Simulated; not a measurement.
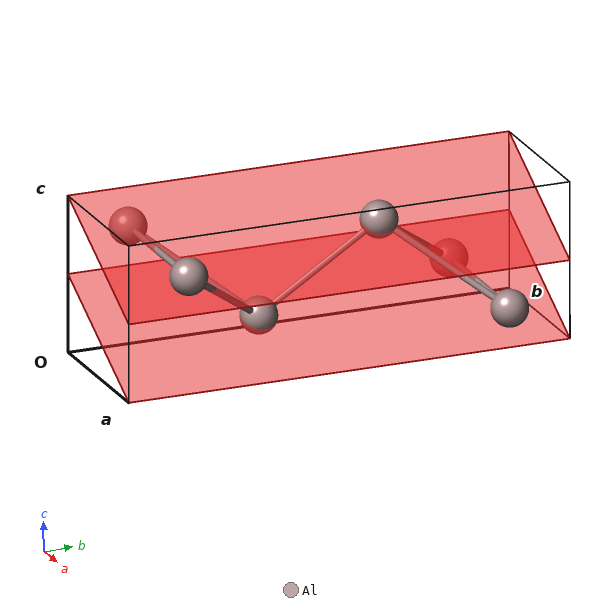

For Al, coordinates from a relaxation with the program, DFT, BLYP, plane waves (420 eV) with PAW, scalar-relativistic; the starting structure was generated, so it need not be a known form of this composition: every member of one family of equally spaced planes, hx + ky + lz = a whole number, that cuts the unit cell is shaded (one member passes through the origin O, touching the cell only at an edge or corner). All values are computed from the atomic coordinates in the standard setting (tolerance 0.002 Å).

a = 2.854 Å, b = 8.681 Å, c = 3.031 Å, α = 90.00°, β = 90.29°, γ = 90.00°.

Question: Which (hkl) family is drawn?

Answer: (1 0 2); the opposite sign names the same planes. The member next to the origin meets the axes a at 1, b never, c at 1/2.

Question: What is the spacing?

Answer: d = 1.336 Å.

Question: Which atoms of the cell lie in these planes (within 0.03 Å)?

Answer: 2 of the 4 Al.

Cost: the BLYP relaxation behind this (2 atoms in its input) took 23 s of wall time on 2 threads of AMD EPYC 9R45 (Zen 5). The host was shared, so the time is rough. The program was a development build.
